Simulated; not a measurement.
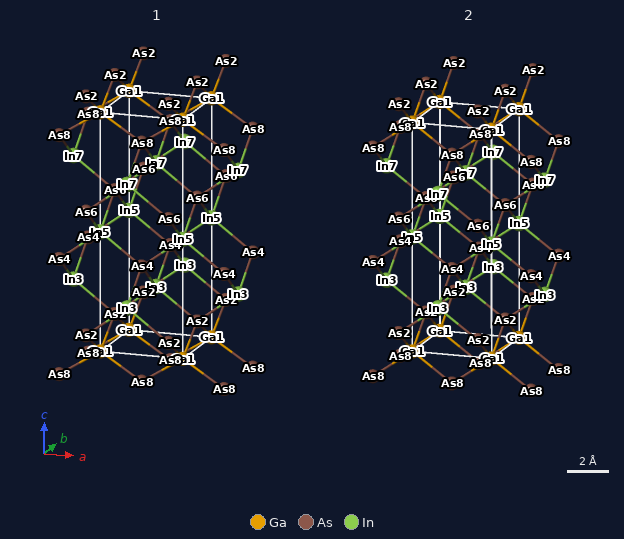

Two geometries of crystalline In$_{3}$GaAs$_{4}$ (a generated structure, set up in P-4m2), drawn at one scale. One is the start of a relaxation, the other its converged end. A ball-and-stick model of the cell of the calculation, seen slightly off an axis.

The calculation used DFT, PBE, plane waves, PAW. Settings: plane-wave cutoff 420 eV; k-point mesh 6 × 6 × 2; occupations fermi dirac; smearing width 0.02 eV; no spin polarisation; cell and atoms relaxed; force threshold 0.005 eV/Å.

> Which geometry has the lower energy?

Structure 1 is the relaxed one. The largest moves relative to the cell, 0.17 Å, are those of As2 and As8. As2 goes along −c. Largest moves by element: As 0.17 Å, In 0.10 Å. Ga stays in place. The volume changes by +13.4 %, with a = b 4.123 → 4.296 Å (+4.2 %), c 11.661 → 12.182 Å (+4.5 %). Among the contacts that change: As2–In3 2.525 → 2.669 Å, As4–In5 2.525 → 2.664 Å, Ga1–As2 2.525 → 2.541 Å. Among the angles between lasting bonds that change: Ga1–As2–Ga1 109.5° → 115.4°, As2–Ga1–As2 109.5° → 115.4°, As2–Ga1–As8 109.5° → 106.6°. The space group stays P-4m2 (No. 115). After 3 accepted moves (4 points after the start) the energy has fallen by 113 meV per atom. The largest force component goes from 1.5 to 0.003 eV/Å. The pressure goes from 9.20 to −0.02 GPa. The SCF was repeated once at an unchanged geometry on a basis and grid sized afresh for the cell, which shifted the energy by 0.8 meV per atom at most.

Timing: the PBE relaxation behind this (8 atoms in its input) took 35 s of wall time on 4 threads of Arm Neoverse V2, with a peak memory of 0.77 GiB. Command: `dft run input.yaml --threads 4 --pin off --max-ram 6451MiB --backend cpu --events-out ev --progress --plain --runs-dir out`. The host was shared, and the program was a development build.
